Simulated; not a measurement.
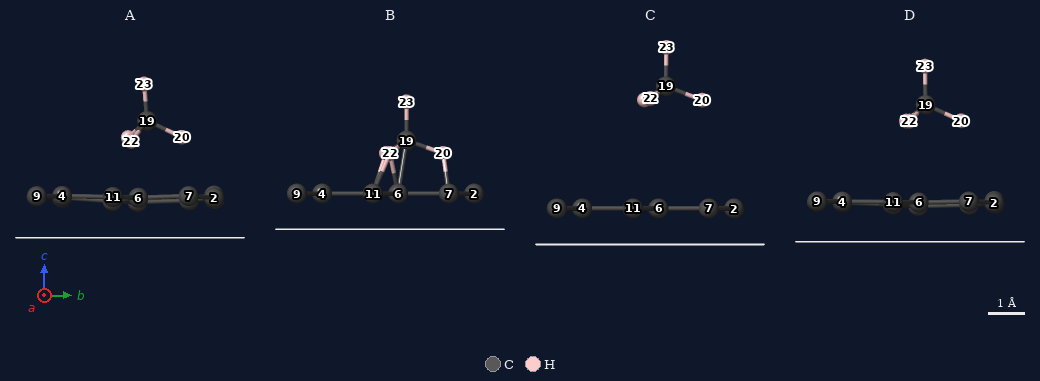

4 geometries from one relaxation of a slab of composition H4C19, in shuffled order. Style: ball-and-stick. Shown: the cell of the calculation, outlined in the plane, without the vacuum (origin shifted), along the a axis.

It is CH4 on graphene monolayer, set down by a guess. The run was meant to prepare an end point of a later path (molecule hop) calculation, from a guessed geometry; whether the relaxed structure still is that end point isn't judged here.

The calculation used DFT PBE-D3(BJ), scalar-relativistic, plane waves, PAW. (plane-wave cutoff 420 eV; k-point mesh 2 × 2 × 1; occupations gaussian; smearing width 0.02 eV; no spin polarisation; atoms relaxed in a fixed cell; force threshold 0.03 eV/Å; at most 60 steps)

Put them in the order of the run, from the start to the converged end.

B, A, D, C. They are steps 0, 3, 6, 14, at +13.350 eV per cell of the calculation, +2.561 eV per cell of the calculation, +0.350 eV per cell of the calculation relative to the last. After 13 accepted moves (14 points after the start) the energy has fallen by 13.350 eV per cell of the calculation. Largest force component: 11 eV/Å at the start, 0.026 eV/Å at the end. The line search rejected the trial step at point 9 of the run, counted from 0. The largest move relative to the structure's centre is that of an H atom, 1.55 Å along the normal (+c). Largest moves by element: H 1.55 Å, C 1.52 Å. The cell doesn't change. Among the contacts that change: C–H 1.260 → 3.167 Å, C–C 1.564 → 3.467 Å, C–H 1.192 → 3.076 Å, C–H 1.234 → 3.090 Å. Near contacts open: C–C (1.56 → 3.47 Å), C–H (1.19 → 3.08 Å), C–H (1.23 → 3.09 Å), C–H (1.26 → 3.17 Å). Cost: 57 s on 1 thread of Intel(R) Xeon(R) 6975P-C (Granite Rapids), on a shared host, peak memory 0.73 GiB.

Limits of the set-up: the periodic images lie only 7.4 Å apart, so the values are limited by the cell's size.
